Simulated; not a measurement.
Band-structure calculation of FeCo

FeCo (Pm-3m, 2 atoms in the cell), computed with DFT PBEsol, scalar-relativistic, plane waves, PAW, spin-polarised.

The structure was made by a generator, so it may or may not be a known phase. Figures and captions count atoms from 1; the log counts them from 0 in places.

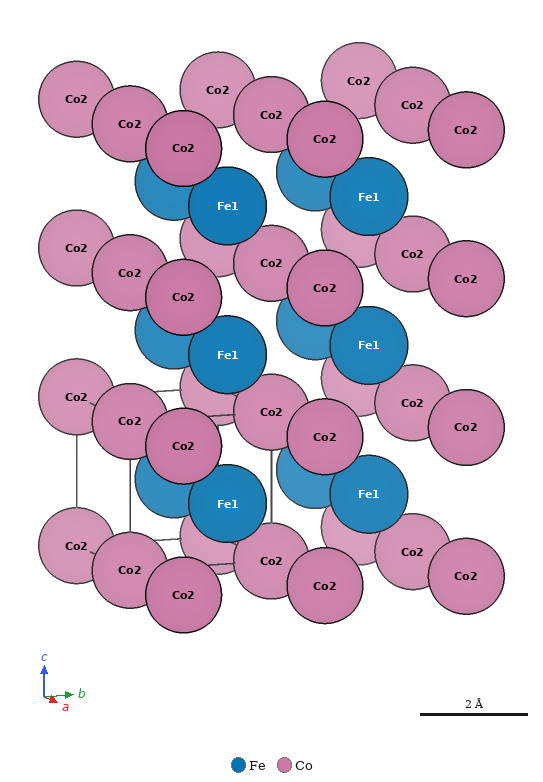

Fig. 1: The input geometry (spheres-only view of the cell of the calculation, repeated 2 × 2 × 3, seen slightly off an axis; atoms are numbered from 1 in the order of the input).

The input
```yaml
crystal:
  lattice:
    - [2.8448463959, 0.0, 0.0]
    - [0.0, 2.8448463959, 0.0]
    - [0.0, 0.0, 2.8448463959]
  atoms:
    - { symbol: Fe, position: [0.5, 0.5, 0.5], spin: -3.09 }
    - { symbol: Co, position: [0.0, 0.0, 0.0], spin: -2.01 }
basis:
  ecutwfc: 420
kpoints:
  mp_grid: { grid: [20, 20, 20] }
  band_path:
    path:
      - [[0.0, 0.0, 0.0], [0.0, 0.5, 0.0], [0.5, 0.5, 0.0], [0.0, 0.0, 0.0], [0.5, 0.5, 0.5], [0.0, 0.5, 0.0]]
      - [[0.5, 0.5, 0.5], [0.5, 0.5, 0.0]]
    npoints: 14
hamiltonian:
  xc: pbesol
scf:
  occupations: { method: gaussian, width: 0.1 }
  n_extra_bands: 6
output:
  forces: true
  stress: true
  eigenvalues: true
  populations: true
  dos: { projected: true, de: 0.02, nscf_kmesh: { grid: [24, 24, 24] } }
  bader: true
  write_density: true
  write_potential: true
  elf: true
  volumetric_format: npy
magnetization:
  spin_polarized: true
```

Launched with:
```bash
dft run input.yaml --threads 1 --pin off --max-ram 2560MiB --backend cpu --events-out ev --progress --plain --runs-dir out
```

What the program printed
```
Warning: the band count 23 (scf.n_extra_bands) hosts the net moment |M| = 5.1000 μB (N_el = 33) but caps the reachable moment at 2·n_bands − N_el = 13.0000 μB, below the 24 bands that the automatic rule leaves for it — a moment growing past the seed, or the majority channel's smearing tail, pins there with fewer empty majority states than that count leaves; raise or omit scf.n_extra_bands unless the cap is intended
scf.n_extra_bands = 6 over 17 filled bands (N_el = 33.0): the run solves 23 bands
Engine: dft, x86_64-unknown-linux-gnu
Pseudopotentials: kind: paw
Pseudopotential: Fe, paw, valence charge 16, recommended cutoff 420 eV (normal), Fe.paw
Pseudopotential: Co, paw, valence charge 17, recommended cutoff 420 eV (normal), Co.paw
Functional definition: PBEsol
  exchange = pbesol_x
  correlation = pbesol_c
Crystal: 2 atoms, lattice volume = 23.024 Å³
Basis set: ecut = 420 eV, 461 PW (Γ), exchange–correlation on 40×40×40 points (8 copies of the dense FFT grid, shifted against one another)
Bands: 23, of which v1, the nominal top of the filled ones, is band 17 counted from 1 (16 counted from 0)
Symmetry: 48 space group operations
Space group: Pm-3m (ITA 221), of the structure as read, at distance tolerance 2.8e-5 Å
Magnetic group: BNS 221.92 (UNI 1594), of the structure as read, at distance tolerance 2.8e-5 Å
k-points: 286 of 8000
Non-local potential: Fe, projectors of the file, l = 0: 3, l = 1: 2, l = 2: 3, l = 3: 1
Non-local potential: Co, projectors of the file, l = 0: 3, l = 1: 2, l = 2: 3, l = 3: 1
PAW form: soft (Blöchl's): semilocal exchange-correlation on the pseudo side does not see the compensation charge
PAW frozen core: Fe, regenerated for the run's functional, and the local potential with it (the file was generated under x = pbe(κ = 0.804, μ = 0.2195149727645171), c = pbe(β = 0.06672455060314922))
PAW frozen core: Co, regenerated for the run's functional, and the local potential with it (the file was generated under x = pbe(κ = 0.804, μ = 0.2195149727645171), c = pbe(β = 0.06672455060314922))
PAW one-centre angular grid: Fe, 590 points (default); XC on 64 Gauss nodes
PAW one-centre angular grid: Co, 590 points (default); XC on 64 Gauss nodes
Initial density: superposition of atomic densities (chi_scale 0.1, normalization cell)
Starting moments: Σ|m| = 5.1 μB on 2 of 2 sites
Initial wavefunctions: pseudopotential atomic-orbital guess
Functional: x = pbesol(κ = 0.804, μ = 0.12345679012345678), c = pbesol(β = 0.046)
SCF iter   1: F=—  HF=-9541.752183 eV  |F-HF|=—  |Δ(HF+E_count)|=         —  Δρ=9.37e-2 (↑9.37e-2 ↓4.94e-2)  dr2=2.57e0  dr2_m=2.16e-1  M=-4.718 μB ∫|m|=4.791 μB  β_m=0.30  ethr=3.10e-3  ⟨swp⟩=4.4  Hψ=47087  notcnv=0
Mixer restart at iter 1: flushing history
preconditioner: auto → none  [metal: Δε(μ)=0.008 eV  Ē_g=8.657 eV  σ=0.100 eV  W_gap=0.05  n_scr=6 (ndim 8)  ℏωp=31.9 eV  f_vac=0.000  D(μ)=1.12/eV (n_scr^D=6)  sad-step TF]
SCF iter   2: F=—  HF=-9540.916748 eV  |F-HF|=—  |Δ(HF+E_count)|=   8.35e-1  Δρ=4.49e-2 (↑4.49e-2 ↓1.36e-2)  dr2=3.01e-1  dr2_m=1.35e-1  M=-4.744 μB ∫|m|=4.849 μB  β_m=0.38  ethr=3.10e-3  ⟨swp⟩=2.6  Hψ=25069  notcnv=0  defer=623
SCF iter   3: F=—  HF=-9541.369184 eV  |F-HF|=—  |Δ(HF+E_count)|=   4.52e-1  Δρ=1.73e-2 (↑1.71e-2 ↓1.73e-2)  dr2=4.87e-2  dr2_m=4.26e-2  M=-4.683 μB ∫|m|=4.835 μB  β_m=0.47  ethr=9.13e-4  ⟨swp⟩=2.1  Hψ=19273  notcnv=0  defer=623
SCF iter   4: F=—  HF=-9541.641261 eV  |F-HF|=—  |Δ(HF+E_count)|=   2.72e-1  Δρ=2.32e-2 (↑2.32e-2 ↓1.56e-2)  dr2=2.12e-1  dr2_m=1.39e-2  M=-4.632 μB ∫|m|=4.803 μB  β_m=0.40  ethr=1.47e-4  ⟨swp⟩=2.2  Hψ=25372  notcnv=0  defer=617
SCF iter   5: F=—  HF=-9541.785446 eV  |F-HF|=—  |Δ(HF+E_count)|=   1.44e-1  Δρ=7.38e-3 (↑7.38e-3 ↓6.16e-3)  dr2=1.85e-2  dr2_m=3.53e-3  M=-4.591 μB ∫|m|=4.786 μB  β_m=0.70  ethr=1.47e-4  ⟨swp⟩=2.0  Hψ=22529  notcnv=0  defer=606
SCF iter   6: F=—  HF=-9541.870348 eV  |F-HF|=—  |Δ(HF+E_count)|=   8.49e-2  Δρ=1.77e-3 (↑7.94e-4 ↓1.77e-3)  dr2=4.49e-4  dr2_m=1.17e-4  M=-4.532 μB ∫|m|=4.756 μB  β_m=0.74  ethr=5.62e-5  ⟨swp⟩=2.0  Hψ=28108  notcnv=0  defer=608
SCF iter   7: F=—  HF=-9541.870348 eV  |F-HF|=—  |Δ(HF+E_count)|=   1.95e-8  Δρ=6.02e-4 (↑4.31e-4 ↓6.02e-4)  dr2=3.16e-5  dr2_m=4.29e-5  M=-4.531 μB ∫|m|=4.757 μB  β_m=0.87  ethr=1.36e-6  ⟨swp⟩=2.0  Hψ=23934  notcnv=0  defer=605
SCF iter   8: F=—  HF=-9541.870532 eV  |F-HF|=—  |Δ(HF+E_count)|=   1.85e-4  Δρ=2.48e-4 (↑2.48e-4 ↓1.50e-4)  dr2=2.07e-5  dr2_m=7.97e-7  M=-4.528 μB ∫|m|=4.756 μB  β_m=0.82  ethr=9.57e-8  ⟨swp⟩=2.0  Hψ=17926  notcnv=0  defer=605
SCF iter   9: F=—  HF=-9541.870531 eV  |F-HF|=—  |Δ(HF+E_count)|=   1.43e-6  Δρ=2.17e-5 (↑7.49e-6 ↓2.17e-5)  dr2=1.11e-7  dr2_m=1.65e-8  M=-4.527 μB ∫|m|=4.755 μB  β_m=0.82  ethr=6.28e-8  ⟨swp⟩=2.0  Hψ=16367  notcnv=0  defer=605
SCF iter  10: F=—  HF=-9541.870531 eV  |F-HF|=—  |Δ(HF+E_count)|=   4.20e-8  Δρ=4.68e-6 (↑3.87e-6 ↓4.68e-6)  dr2=8.58e-9  dr2_m=1.32e-9  M=-4.527 μB ∫|m|=4.755 μB  β_m=0.91  ethr=3.38e-10  ⟨swp⟩=2.1  Hψ=22253  notcnv=0  defer=605
SCF iter  11: F=-9541.870531 eV  HF=-9541.870531 eV  |F-HF|=3.79e-9  |Δ(HF+E_count)|=   8.44e-9  Δρ=3.65e-6 (↑3.65e-6 ↓2.06e-6)  dr2=4.87e-9  dr2_m=4.39e-10  M=-4.527 μB ∫|m|=4.755 μB  ethr=2.60e-11  ⟨swp⟩=7.4  Hψ=74140  notcnv=0
SCF 1 converged in 11 iterations: F = -9541.870531 eV  dr2 = 4.87e-9
  greatest PAW one-centre occupation: 1.002 electrons in one spin orbital (limit 2), on the Fe atom at site 0 (counted from 0), in its partial waves of l = 1
```

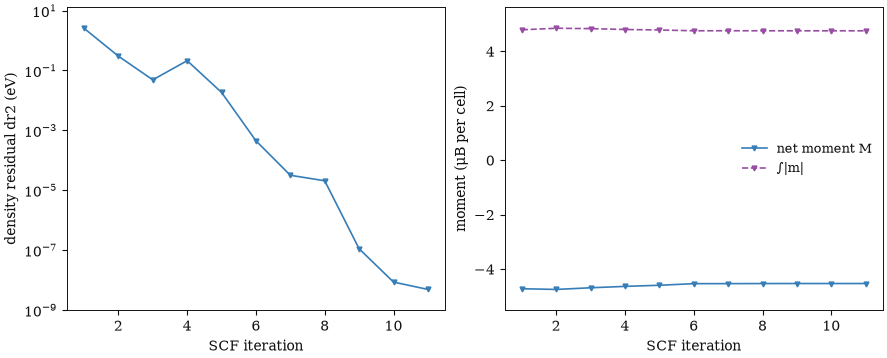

Fig. 2: Convergence of the self-consistent field: density residual dr2 and magnetic moment against the SCF iteration. The residual comes down, with one marked jump up, by a factor of about 4, at step 4. The net moment goes from −4.7 to −4.5 μB per cell.

```
NSCF: frozen V_eff on 86 k-points
NSCF: frozen V_eff on 455 k-points
SCF converged after 11 iterations
Magnetization: -4.5273 μB (14.2363 up, 18.7637 down)
Absolute magnetization: 4.7559 μB (∫|ρ↑−ρ↓|, with the PAW one-centre terms)
Spin contamination: 0.0737 ħ² per cell (⟨S²⟩ above its minimum at these occupations)
Per-site moments (μB) at R_I (Å): [(-2.7904910693907468, 1.016280065094526), (-1.8215494842936457, 1.016280065094526)]
Free energy (F): -9541.870531 eV
Harris-Foulkes:  -9541.870531 eV  (|F-HF|=3.79e-9)
Internal energy: -9541.863273 eV  (E = F + TS)
E sigma→0 (E₀):  -9541.866902 eV
Entropy (-TS):   -0.007258 eV (-3.629 meV/atom)
Fermi energy:    18.188395 eV
--- Per-component energies (eV) ---
  E_band       = -483.334594
  E_kinetic    = 800.768893
  E_local      = -4999.692568  (includes V_loc(G=0)·N_el)
  E_nonlocal   = 677.460536
  E_hartree    = 2088.870095
  E_xc         = -273.849775
  E_vxc        = -354.574163  (∫ρ·V_xc dr)
  E_paw        = -2818.214995  (= ΣΔE_a)
  E_vpaw       = -785.043871  (= ΣTr[D̂ρ^β])
  E_aug_tail   = 0.000699  (compensation charges beyond the density's cutoff)
  E_ewald      = -5017.573780
  E_core_change = 0.367621  (= ΣΔE_core)
  E_smearing   = -0.007258  (= −TS)
  E_closure    = 0.000000  (closes the sum)
  Σ components = -9541.870531   (vs F -9541.870531, Δ=0.00e0)
--- Forces (eV/Å), atoms counted from 1 ---
  atom   1  Fe     0.00000000    -0.00000000    -0.00000000
  atom   2  Co    -0.00000000     0.00000000     0.00000000
  max |Σ_I F_I| component: 1.09e-28 eV/Å
--- Stress (GPa, compression-positive) ---
       -9.235236       0.000000       0.000000
        0.000000      -9.235236       0.000000
        0.000000       0.000000      -9.235236
  P = ⅓ Tr σ = -9.2352 GPa (-92.352 kbar)
--- Band table (eV; the first three rows and the last of 572) ---
  k-point 0 ↑: bands = ["-75.7574", "-67.2405", "-39.1855", "-39.1855", "-39.1855", "-33.4435", "-33.4435", "-33.4435", "9.2024", "14.5934", "14.5934", "17.0237", "17.0237", "17.0237", "18.9417", "18.9417", "19.7427", "19.7427", "19.7427", "27.3988", "27.3988", "27.3988", "33.8615"]
  k-point 1 ↑: bands = ["-75.7573", "-67.2404", "-39.1865", "-39.1853", "-39.1853", "-33.4453", "-33.4434", "-33.4434", "9.2539", "14.6101", "14.6180", "17.0207", "17.0207", "17.0373", "18.9147", "18.9521", "19.6882", "19.6882", "19.7277", "27.0698", "27.5085", "27.5085", "33.8721"]
  k-point 2 ↑: bands = ["-75.7570", "-67.2400", "-39.1894", "-39.1849", "-39.1849", "-33.4507", "-33.4433", "-33.4433", "9.4075", "14.6565", "14.6911", "17.0125", "17.0125", "17.0775", "18.8341", "18.9821", "19.5354", "19.5354", "19.6832", "26.2454", "27.8268", "27.8268", "33.9042"]
  k-point 285 ↓: bands = ["-77.9608", "-70.4656", "-41.3742", "-41.3742", "-41.3742", "-36.6652", "-36.6652", "-36.6652", "14.0686", "14.0686", "14.0686", "14.3516", "14.3516", "14.3516", "16.3121", "16.3121", "16.5148", "16.5148", "25.6997", "25.6997", "25.6997", "25.7696", "25.7696"]
--- Löwdin populations: 2 sites ---
  site symbol       q [e]    m [muB]
     0     Fe     15.7409    -2.8554
     1     Co     16.7715    -1.8147
  spilling = 0.014778 (of n_electrons = 33.000000)
--- Bader charges: 2 sites ---
  site symbol  charge [e]  shift [e]    m [muB]
     0     Fe      0.1979     0.0007    -2.7841
     1     Co     -0.1979     0.0007    -1.7432
  estimated error of the sums over rays = 5.1e-4 e
```

File populations.tsv
```
# site	symbol	l	j	q_up	q_dn
# orbitals = lowdin
# n_electrons = 33.000000
# spilling = 0.014778
0	Fe	0_3S	-	0.994219	0.993787
0	Fe	0_4S	-	0.490034	0.480040
0	Fe	1_3P	-	2.998480	2.998774
0	Fe	2_3D	-	1.959985	4.825557
1	Co	0_3S	-	0.993844	0.993841
1	Co	0_4S	-	0.493573	0.476610
1	Co	1_3P	-	2.998174	2.998902
1	Co	2_3D	-	2.992771	4.823736
```

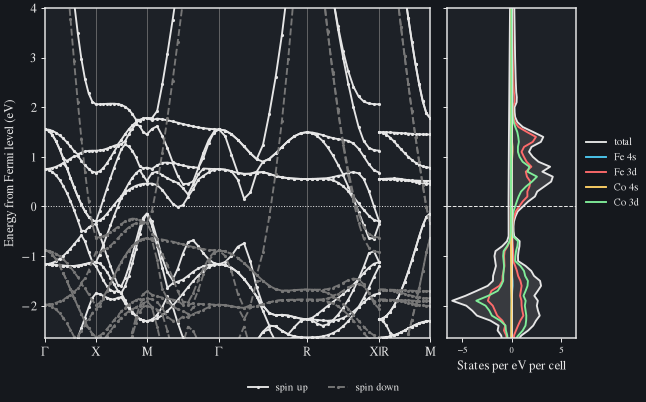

Fig. 3: Band structure along Γ–X–M–Γ–R–X|R–M and density of states (projected on Löwdin-orthogonalised atomic shells), with energies from the Fermi level. Bands cross the Fermi level: a metal at this level of theory.

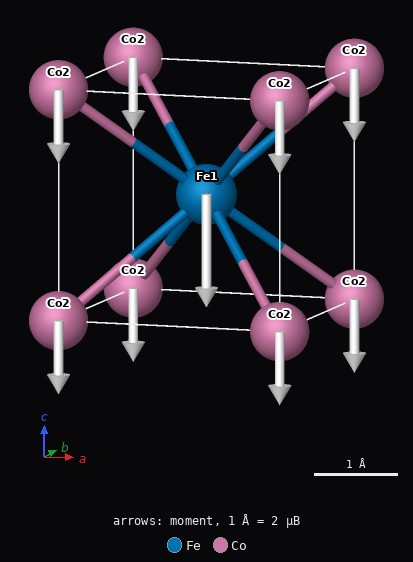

Fig. 4: Magnetic moments of the sites as white arrows (ball-and-stick view of the cell of the calculation, seen slightly off an axis; atoms are numbered from 1 in the order of the input); small moments hardly show. The run is collinear, so the axis drawn is arbitrary. Site moments: Fe1 (−2.79 μB); Co2 (−1.82 μB). They are counted near the atoms and needn't add up to the moment of the cell.

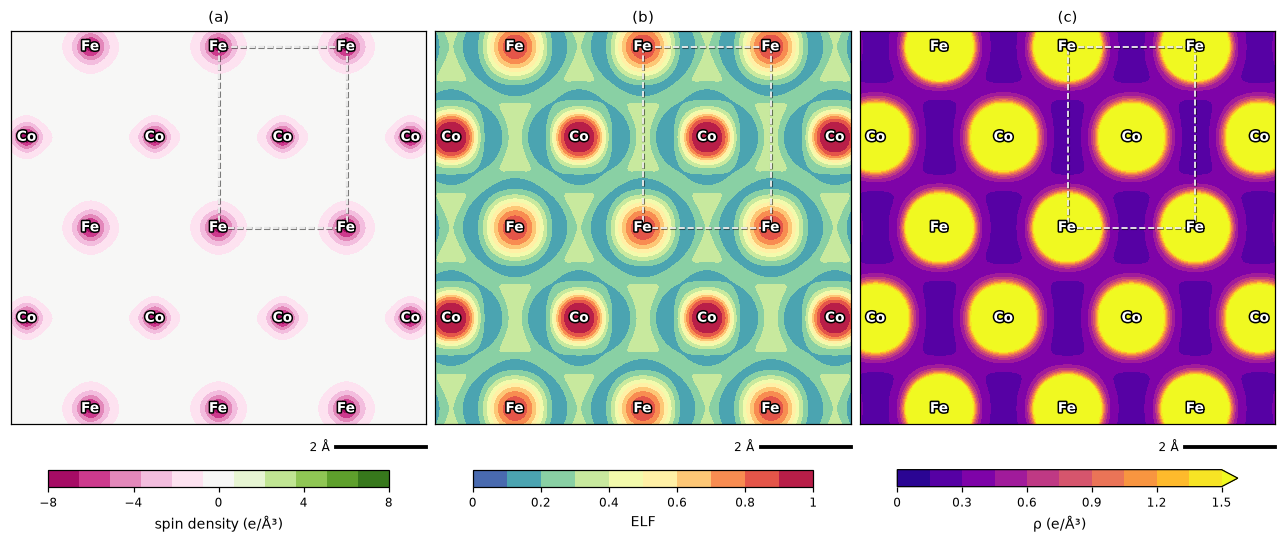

Fig. 5: (a) spin density; (b) electron localisation function; (c) valence electron density on the (101̄) plane of the conventional cell. Fe–Co (2.46 Å): ρ at the midpoint is about 0.35 e/Å³; the ELF is about 0.25 at the midpoint; no localised pair between them. Away from the nuclei the density in this plane falls to 0.24 e/Å³ at its lowest. The strong features right at Fe and Co lie inside the PAW spheres (semicore, d or f shells) and say nothing about bonding. The cell of the calculation (2 atoms) carries 4.5 μB net. The fields are those of the smooth PAW valence density.

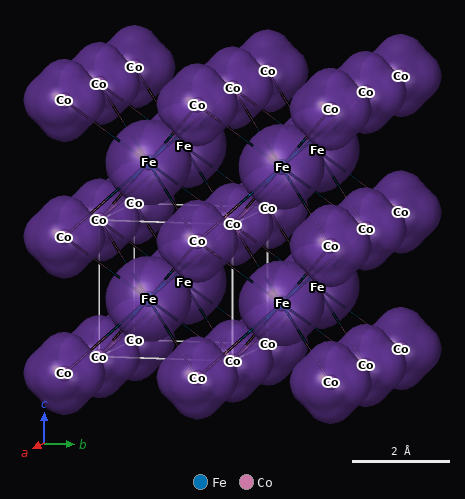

Fig. 6: Isosurfaces of the spin density (up minus down) at +0.15 (orange) and −0.15 e/Å³ (purple), seen slightly off an axis. Sticks mark near contacts. The outline is the cell set on symmetry axes. The cell of the calculation (2 atoms) carries 4.5 μB net. Only one sign reaches the isovalue.

Results in brief

- outcome: converged
- space group (tolerance 0.01 Å): Pm-3m (221)
- electrons treated: 33
- free energy: −9541.8705 eV
- Fermi energy: 18.188 eV
- gap on the k-point mesh: none (metallic)
- net moment of the cell: −4.53 μB
- integrated absolute moment: 4.76 μB
- pressure: −9.24 GPa
- largest force (length of the vector): under 0.001 eV/Å
- hardware: 1 thread of Intel Xeon (Granite Rapids), 32 GiB of memory available, shared host
- wall time: 38 s
- peak memory: 0.58 GiB

Remarks

The cell is under a tension of 9.2 GPa at this level, so it is not at its volume of zero pressure.
